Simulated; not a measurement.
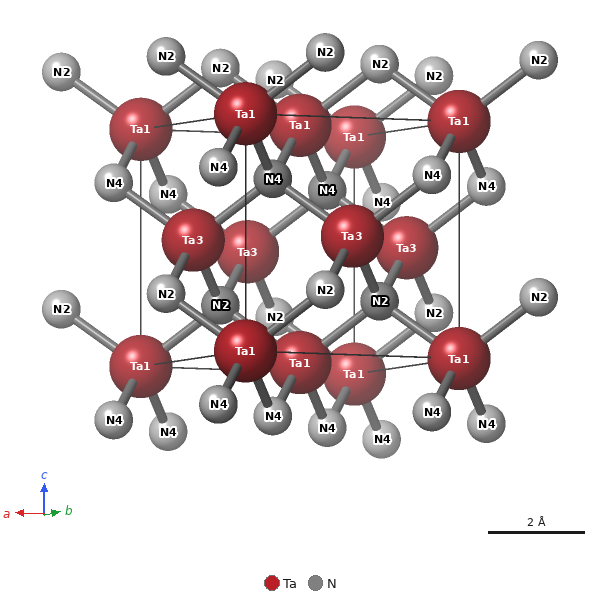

Figure 1. The structure (ball-and-stick view of the cell 2 times as large as that of the calculation, set on its symmetry axes, seen at an oblique angle; neighbours outside the cell are drawn fainter; atoms are numbered from 1 in the order of the input). An atom can appear more than once, as a periodic image. Near neighbours in the periodic cell (some may lie outside the picture): Ta has 4 N at 2.16 Å; N has 4 Ta at 2.16 Å.

**What a change does: single-point calculation on TaN**

System: TaN (F-43m, 4 atoms in the cell).
Method of run 1: DFT LDA+U, scalar-relativistic, plane waves, PAW, Ueff = 8 eV on Ta atom 1 d; Ueff = 8 eV on Ta atom 3 d, spin-polarised.

The structure was built on a prototype by a generator; it need not be a known phase. Text and figures count atoms from 1; the logs count them from 0 in places.

## The input, run 1
```yaml
crystal:
  lattice:
    - [0.0, 2.49114377, 2.49114377]
    - [4.98228754, 2.49114377, 2.49114377]
    - [4.98228754, 4.98228754, 0.0]
  atoms:
    - { symbol: Ta, position: [0.0, 0.0, 0.0], spin: 1.5 }
    - { symbol: "N", position: [0.25, 0.25, 0.0] }
    - { symbol: Ta, position: [0.0, 0.0, 0.5], spin: 1.5 }
    - { symbol: "N", position: [0.25, 0.25, 0.5] }
basis:
  ecutwfc: 420
  ecutrho_ratio: 4
kpoints:
  mp_grid: { grid: [7, 7, 7] }
hamiltonian:
  xc: lda
  hubbard:
    sites:
      - { site: 0, l: d, u_eff: 8.0, starting_ns: [{ spin: up, occupation_matrix: s0up }, { spin: down, occupation_matrix: s0down }] }
      - { site: 2, l: d, u_eff: 8.0, starting_ns: [{ spin: up, occupation_matrix: s2up }, { spin: down, occupation_matrix: s2down }] }
    occupation_matrices:
      s0up:
        matrix:
          - [0.97, 0.0, 0.0, 0.0, 0.0]
          - [0.0, 0.02, 0.0, 0.0, 0.0]
          - [0.0, 0.0, 0.02, 0.0, 0.0]
          - [0.0, 0.0, 0.0, 0.97, 0.0]
          - [0.0, 0.0, 0.0, 0.0, 0.02]
      s0down:
        matrix:
          - [0.02, 0.0, 0.0, 0.0, 0.0]
          - [0.0, 0.02, 0.0, 0.0, 0.0]
          - [0.0, 0.0, 0.02, 0.0, 0.0]
          - [0.0, 0.0, 0.0, 0.02, 0.0]
          - [0.0, 0.0, 0.0, 0.0, 0.02]
      s2up:
        matrix:
          - [0.97, 0.0, 0.0, 0.0, 0.0]
          - [0.0, 0.02, 0.0, 0.0, 0.0]
          - [0.0, 0.0, 0.02, 0.0, 0.0]
          - [0.0, 0.0, 0.0, 0.97, 0.0]
          - [0.0, 0.0, 0.0, 0.0, 0.02]
      s2down:
        matrix:
          - [0.02, 0.0, 0.0, 0.0, 0.0]
          - [0.0, 0.02, 0.0, 0.0, 0.0]
          - [0.0, 0.0, 0.02, 0.0, 0.0]
          - [0.0, 0.0, 0.0, 0.02, 0.0]
          - [0.0, 0.0, 0.0, 0.0, 0.02]
    ns_hold: { iters: 8 }
scf:
  occupations: { method: gaussian, width: 0.05 }
  lower_state_search: "off"
  max_iter: 150
output:
  forces: true
  stress: true
  eigenvalues: true
  populations: true
  hubbard: { sites: [{ site: 0, l: d }, { site: 2, l: d }] }
magnetization:
  spin_polarized: true
  initial_magnetization: 3.0
  spin_locking: { lock_magnetization: hard }
```

Launched with:
```bash
dft run input.yaml --threads 2 --pin off --max-ram 3072MiB --backend cpu --events-out ev --progress --plain --runs-dir out
```

Hardware: 2 threads of Intel Xeon @ 2.50GHz (Skylake/Cascade Lake), 16 GiB of memory available, shared host.

## Output, shortened to warnings, some set-up lines, iterations and results (run 1)
```
Warning: output.stress: scf.convergence.dr2_threshold = 1e-7 eV (the SCF's general default) is looser than the 4e-10 eV advised for a printed stress (1e-10 eV for each atom of the cell: 4). What an SCF threshold leaves in a stress goes as its square root, and in the free energy as the threshold itself, and one threshold admits the most on a small cell: of the crystals measured, under no hybrid …
Basis set: ecut = 420 eV, 1229 PW (Γ), FFT grids on a1, a2−a3, −a1+a2
Symmetry: 16 space group operations
k-points: 40 of 343 (time reversal used)
Initial density: superposition of atomic densities (chi_scale 0.1, normalization cell, long waves kept (reshape's long-wave potential 0.00 eV rms))
[...]
SCF iter   1: F=—  HF=-20097.882985 eV  |F-HF|=—  |Δ(HF+E_count)|=         —  Δρ=6.38e-2 (↑6.38e-2 ↓6.22e-2)  dr2=7.52e0  dr2_m=8.36e-1  M=3.000 μB ∫|m|=3.459 μB  β_m=0.30  …
SCF iter   2: F=—  HF=-20096.813459 eV  |F-HF|=—  |Δ(HF+E_count)|=    1.07e0  Δρ=4.16e-2 (↑4.16e-2 ↓3.76e-2)  dr2=2.32e0  dr2_m=4.32e-1  M=3.000 μB ∫|m|=3.498 μB  β_m=0.49  …
SCF iter   3: F=—  HF=-20096.498570 eV  |F-HF|=—  |Δ(HF+E_count)|=   3.15e-1  Δρ=1.51e-2 (↑1.51e-2 ↓1.24e-2)  dr2=2.56e-1  dr2_m=4.01e-2  M=3.000 μB ∫|m|=3.587 μB  β_m=0.70  …
SCF iter   4: F=—  HF=-20096.446319 eV  |F-HF|=—  |Δ(HF+E_count)|=   5.23e-2  Δρ=2.34e-3 (↑2.27e-3 ↓2.34e-3)  dr2=1.37e-2  dr2_m=6.29e-4  M=3.000 μB ∫|m|=3.658 μB  β_m=0.85  …
SCF iter   5: F=—  HF=-20096.444424 eV  |F-HF|=—  |Δ(HF+E_count)|=   1.90e-3  Δρ=5.77e-4 (↑5.77e-4 ↓5.54e-4)  dr2=3.34e-4  dr2_m=5.33e-5  M=3.000 μB ∫|m|=3.669 μB  β_m=0.92  …
[... 10 lines ...]
SCF iter  16: F=—  HF=-20098.376276 eV  |F-HF|=—  |Δ(HF+E_count)|=   5.74e-4  Δρ=3.52e-4 (↑3.52e-4 ↓3.42e-4)  dr2=9.06e-5  dr2_m=5.38e-5  M=3.000 μB ∫|m|=3.658 μB  β_m=0.92  …
SCF iter  17: F=—  HF=-20098.376522 eV  |F-HF|=—  |Δ(HF+E_count)|=   2.45e-4  Δρ=1.36e-4 (↑1.36e-4 ↓6.36e-5)  dr2=8.64e-6  dr2_m=5.02e-6  M=3.000 μB ∫|m|=3.675 μB  β_m=0.96  …
SCF iter  18: F=—  HF=-20098.376529 eV  |F-HF|=—  |Δ(HF+E_count)|=   7.50e-6  Δρ=1.39e-5 (↑8.03e-6 ↓1.39e-5)  dr2=1.85e-7  dr2_m=2.03e-8  M=3.000 μB ∫|m|=3.679 μB  β_m=0.98  …
SCF iter  19: F=-20098.376529 eV  HF=-20098.376529 eV  |F-HF|=1.09e-8  |Δ(HF+E_count)|=   1.91e-7  Δρ=3.09e-6 (↑2.78e-6 ↓3.09e-6)  dr2=1.40e-8  dr2_m=1.63e-9  M=3.000 μB …
SCF 1 converged in 19 iterations: F = -20098.376529 eV  dr2 = 1.40e-8
SCF converged after 19 iterations
Stability checked in part: among states of this total moment the steps that led to this state did not find it unstable. No probe was made; neither looks for a lower state of another moment (fixed_total_moment; see scf.lower_state_search)
Magnetization: 3.0000 μB (19.5000 up, 16.5000 down)
Absolute magnetization: 3.6813 μB (∫|ρ↑−ρ↓|, with the PAW one-centre terms)
Spin contamination: 0.5250 ħ² per cell (⟨S²⟩ above its minimum at these occupations)
Per-site moments (μB) at R_I (Å): [(0.8200746718479336, 0.8899249380859772), (-0.15199076946614015, 0.8899249380859772), (0.8200746718479336, 0.8899249380859772), (-0.15199076946614012, 0.8899249380859772)]
Free energy (F): -20098.376529 eV
Harris-Foulkes:  -20098.376529 eV  (|F-HF|=1.09e-8)
Internal energy: -20098.373822 eV  (E = F + TS)
E sigma→0 (E₀):  -20098.375176 eV
Entropy (-TS):   -0.002707 eV (-0.677 meV/atom)
Fermi energy:    13.241300 (↑ 12.599050, ↓ 13.883550) eV
--- Per-component energies (eV) ---
  E_band       = -337.341318
  E_kinetic    = 992.745214
  E_local      = -1936.969514  (includes V_loc(G=0)·N_el)
  E_nonlocal   = 133.634879
  E_hartree    = 654.271403
  E_xc         = -548.711629
  E_vxc        = -555.214647  (∫ρ·V_xc dr)
  E_hubbard    = 11.283907  (on-site DFT+U / exact-exchange correction)
  E_vhub       = -5.156067  (the Hubbard potential's part of the band-sum identity)
  E_paw        = -16533.303959  (= ΣΔE_a)
  E_vpaw       = -274.926591  (= ΣTr[D̂ρ^β])
  E_aug_tail   = 0.000537  (compensation charges beyond the density's cutoff)
  E_ewald      = -2872.002553
  E_core_change = 0.677894  (= ΣΔE_core)
  E_smearing   = -0.002707  (= −TS)
  E_closure    = -0.000000  (closes the sum)
  Σ components = -20098.376529   (vs F -20098.376529, Δ=0.00e0)
--- Specified on-site occupations, and those of the state reported ---
  electrons in the specified blocks: 4.2000 specified, 6.9310 found
  site 0 (l=d) ↑: largest change of an orbital's occupation 0.2344; electrons 2.0000 specified, 2.5904 found; spectral distance 0.4108
  site 2 (l=d) ↑: largest change of an orbital's occupation 0.2344; electrons 2.0000 specified, 2.5904 found; spectral distance 0.4108
  site 2 (l=d) ↓: largest change of an orbital's occupation 0.2256; electrons 0.1000 specified, 0.8751 found; spectral distance 0.3911
  site 0 (l=d) ↓: largest change of an orbital's occupation 0.2256; electrons 0.1000 specified, 0.8751 found; spectral distance 0.3911
--- Forces (eV/Å), atoms counted from 1 ---
  atom   1  Ta    -0.00000000     0.00000000     0.00000000
  atom   2  N     -0.00000000    -0.00000000     0.00000000
  atom   3  Ta    -0.00000000     0.00000000     0.00000000
[...]
```

The input of run 2 differs as follows (lines with − go, lines with + come):
```diff
-    - { symbol: Ta, position: [0.0, 0.0, 0.0], spin: 1.5 }
+    - { symbol: Ta, position: [0.0, 0.0, 0.0], spin: 1.8 }
-    - { symbol: Ta, position: [0.0, 0.0, 0.5], spin: 1.5 }
+    - { symbol: Ta, position: [0.0, 0.0, 0.5], spin: 1.8 }
-  initial_magnetization: 3.0
+  initial_magnetization: 3.6
```

What does this change do to the results?

The total moment is fixed by the input in run 1 and run 2, so the state need not be the lowest. With the same functional and potentials, run 2 lies 100.7 meV per atom lower. The net moment of the cell goes from 3.00 to 3.60 μB. The pressure goes from −4.37 to −3.36 GPa.

## Output, shortened to warnings, some set-up lines, iterations and results (run 2)
```
Warning: output.stress: scf.convergence.dr2_threshold = 1e-7 eV (the SCF's general default) is looser than the 4e-10 eV advised for a printed stress (1e-10 eV for each atom of the cell: 4). What an SCF threshold leaves in a stress goes as its square root, and in the free energy as the threshold itself, and one threshold admits the most on a small cell: of the crystals measured, under no hybrid …
Basis set: ecut = 420 eV, 1229 PW (Γ), FFT grids on a1, a2−a3, −a1+a2
Symmetry: 16 space group operations
k-points: 40 of 343 (time reversal used)
Initial density: superposition of atomic densities (chi_scale 0.1, normalization cell, long waves kept (reshape's long-wave potential 0.00 eV rms))
[...]
SCF iter   1: F=—  HF=-20098.750836 eV  |F-HF|=—  |Δ(HF+E_count)|=         —  Δρ=7.10e-2 (↑7.10e-2 ↓6.48e-2)  dr2=8.51e0  dr2_m=1.04e0  M=3.600 μB ∫|m|=3.734 μB  β_m=0.30  …
SCF iter   2: F=—  HF=-20097.524529 eV  |F-HF|=—  |Δ(HF+E_count)|=    1.23e0  Δρ=4.55e-2 (↑4.55e-2 ↓4.06e-2)  dr2=2.75e0  dr2_m=5.26e-1  M=3.600 μB ∫|m|=3.766 μB  β_m=0.50  …
SCF iter   3: F=—  HF=-20097.100977 eV  |F-HF|=—  |Δ(HF+E_count)|=   4.24e-1  Δρ=1.49e-2 (↑1.49e-2 ↓1.35e-2)  dr2=3.00e-1  dr2_m=4.06e-2  M=3.600 μB ∫|m|=3.838 μB  β_m=0.70  …
SCF iter   4: F=—  HF=-20097.031936 eV  |F-HF|=—  |Δ(HF+E_count)|=   6.90e-2  Δρ=2.70e-3 (↑2.51e-3 ↓2.70e-3)  dr2=1.87e-2  dr2_m=7.62e-4  M=3.600 μB ∫|m|=3.895 μB  β_m=0.85  …
SCF iter   5: F=—  HF=-20097.030441 eV  |F-HF|=—  |Δ(HF+E_count)|=   1.50e-3  Δρ=6.79e-4 (↑6.58e-4 ↓6.79e-4)  dr2=5.46e-4  dr2_m=6.42e-5  M=3.600 μB ∫|m|=3.909 μB  β_m=0.93  …
[... 11 lines ...]
SCF iter  17: F=—  HF=-20098.779279 eV  |F-HF|=—  |Δ(HF+E_count)|=   3.54e-4  Δρ=1.01e-4 (↑1.01e-4 ↓6.85e-5)  dr2=8.90e-6  dr2_m=1.86e-6  M=3.600 μB ∫|m|=4.416 μB  β_m=0.99  …
SCF iter  18: F=—  HF=-20098.779304 eV  |F-HF|=—  |Δ(HF+E_count)|=   2.54e-5  Δρ=1.88e-5 (↑1.88e-5 ↓1.45e-5)  dr2=2.40e-7  dr2_m=8.63e-8  M=3.600 μB ∫|m|=4.411 μB  β_m=1.00  …
SCF iter  19: F=-20098.779305 eV  HF=-20098.779305 eV  |F-HF|=2.60e-8  |Δ(HF+E_count)|=   4.16e-7  Δρ=6.22e-6 (↑6.22e-6 ↓2.59e-6)  dr2=2.68e-8  dr2_m=5.44e-9  M=3.600 μB …
SCF iter  20: F=-20098.779305 eV  HF=-20098.779305 eV  |F-HF|=7.71e-10  |Δ(HF+E_count)|=   6.47e-8  Δρ=1.66e-6 (↑1.66e-6 ↓7.00e-7)  dr2=1.76e-9  dr2_m=4.47e-10  M=3.600 μB …
SCF 1 converged in 20 iterations: F = -20098.779305 eV  dr2 = 1.76e-9
SCF converged after 20 iterations
Stability checked in part: among states of this total moment the steps that led to this state did not find it unstable. No probe was made; neither looks for a lower state of another moment (fixed_total_moment; see scf.lower_state_search)
Magnetization: 3.6000 μB (19.8000 up, 16.2000 down)
Absolute magnetization: 4.4127 μB (∫|ρ↑−ρ↓|, with the PAW one-centre terms)
Spin contamination: 0.2324 ħ² per cell (⟨S²⟩ above its minimum at these occupations)
Per-site moments (μB) at R_I (Å): [(0.9288779815883244, 0.8899249380859772), (-0.1926753673163499, 0.8899249380859772), (0.9288779815883242, 0.8899249380859772), (-0.1926753673163499, 0.8899249380859772)]
Free energy (F): -20098.779305 eV
Harris-Foulkes:  -20098.779305 eV  (|F-HF|=7.71e-10)
Internal energy: -20098.775857 eV  (E = F + TS)
E sigma→0 (E₀):  -20098.777581 eV
Entropy (-TS):   -0.003448 eV (-0.862 meV/atom)
Fermi energy:    13.331773 (↑ 12.618600, ↓ 14.044945) eV
--- Per-component energies (eV) ---
  E_band       = -336.351726
  E_kinetic    = 993.985609
  E_local      = -1939.765984  (includes V_loc(G=0)·N_el)
  E_nonlocal   = 133.892191
  E_hartree    = 656.236967
  E_xc         = -549.161728
  E_vxc        = -555.832330  (∫ρ·V_xc dr)
  E_hubbard    = 10.886992  (on-site DFT+U / exact-exchange correction)
  E_vhub       = -5.916513  (the Hubbard potential's part of the band-sum identity)
  E_paw        = -16533.525782  (= ΣΔE_a)
  E_vpaw       = -275.188945  (= ΣTr[D̂ρ^β])
  E_aug_tail   = 0.000538  (compensation charges beyond the density's cutoff)
  E_ewald      = -2872.002553
  E_core_change = 0.677894  (= ΣΔE_core)
  E_smearing   = -0.003448  (= −TS)
  E_closure    = 0.000000  (closes the sum)
  Σ components = -20098.779305   (vs F -20098.779305, Δ=0.00e0)
--- Specified on-site occupations, and those of the state reported ---
  electrons in the specified blocks: 4.2000 specified, 6.9226 found
  site 0 (l=d) ↑: largest change of an orbital's occupation 0.2825; electrons 2.0000 specified, 2.7549 found; spectral distance 0.4909
  site 2 (l=d) ↑: largest change of an orbital's occupation 0.2825; electrons 2.0000 specified, 2.7549 found; spectral distance 0.4909
  site 0 (l=d) ↓: largest change of an orbital's occupation 0.1679; electrons 0.1000 specified, 0.7065 found; spectral distance 0.2967
  site 2 (l=d) ↓: largest change of an orbital's occupation 0.1679; electrons 0.1000 specified, 0.7065 found; spectral distance 0.2967
--- Forces (eV/Å), atoms counted from 1 ---
  atom   1  Ta    -0.00000000    -0.00000000     0.00000000
  atom   2  N      0.00000000     0.00000000    -0.00000000
  atom   3  Ta    -0.00000000    -0.00000000     0.00000000
[...]
```

## The two runs side by side

| quantity | run 1 | run 2 |
| --- | --- | --- |
| outcome | converged | converged |
| free energy per atom (eV) | −5024.5941 | −5024.6948 |
| energy per atom, smearing taken to zero (eV) | −5024.5938 | −5024.6944 |
| gap on the mesh (eV) | 0.00 | 0.00 |
| net moment of the cell (μB) | 3.00 | 3.60 |
| absolute moment of the cell (μB) | 3.68 | 4.41 |
| pressure (GPa) | −4.37 | −3.36 |
| largest force (eV/Å) | 0.000 | 0.000 |
| irreducible k-points | 40 | 40 |
| plane waves at Γ | 1229 | 1229 |
| wall time (shared host) | 17 s | 18 s |

For both runs: Warnings: the SCF threshold is looser than advised for the printed stress. Spin–orbit coupling is left out, which matters for Ta.
